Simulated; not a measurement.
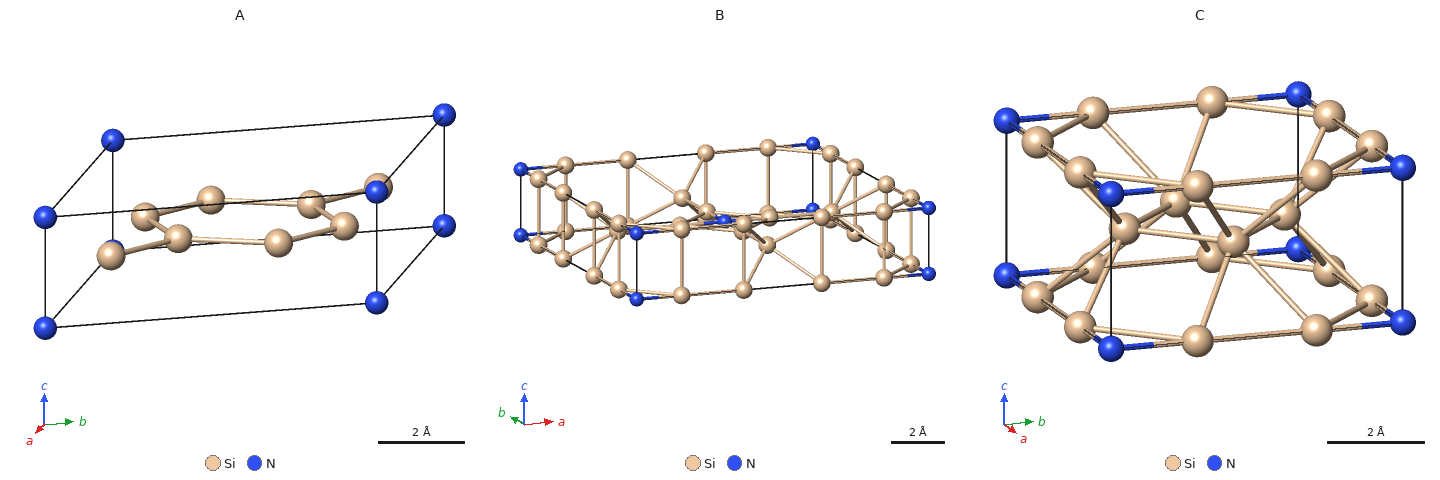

Three structures of Si₈N, each relaxed to rest (conventional cells in solid outline, small ones repeated, each panel with its own scale). Method: DFT PBE, scalar-relativistic, plane waves, PAW, without spin polarisation.

Name the structure in each panel.

A: 9 atoms a cell on a primitive hexagonal lattice, P6/mmm; B: 18 atoms a cell on a body-centred tetragonal lattice, I4/mmm; C: 9 atoms a cell on a primitive tetragonal lattice, P4/mmm.

Which of these is lowest in energy, and how far above it do the others lie?

C, then B (+166 meV/atom) and A (+283 meV/atom), energies at zero smearing.

Collect the results in a table.

| panel | structure | E − E(lowest) (meV/atom) | volume (Å³/atom) | gap (eV) |
| --- | --- | --- | --- | --- |
| C | P4/mmm | 0 | 15.3 | metal |
| B | I4/mmm | 166 | 20.5 | metal |
| A | P6/mmm | 283 | 17.2 | metal |

Some of these may be structure types tried for this composition rather than known phases, and the most stable form need not be among them. Gaps are taken on the k-mesh, the band path or extra points of each run.

Run times: 3 timed runs behind this (PBE cell relaxation; inputs of 9 atoms) took 70 s to 12 min of wall time each, on one thread of Arm Neoverse V1. Launch command of the longest: `dft run input.yaml --threads 1 --pin off --max-ram 2560MiB --backend cpu --events-out ev --progress --plain --runs-dir out`. The hosts were shared, and the program was a development build.
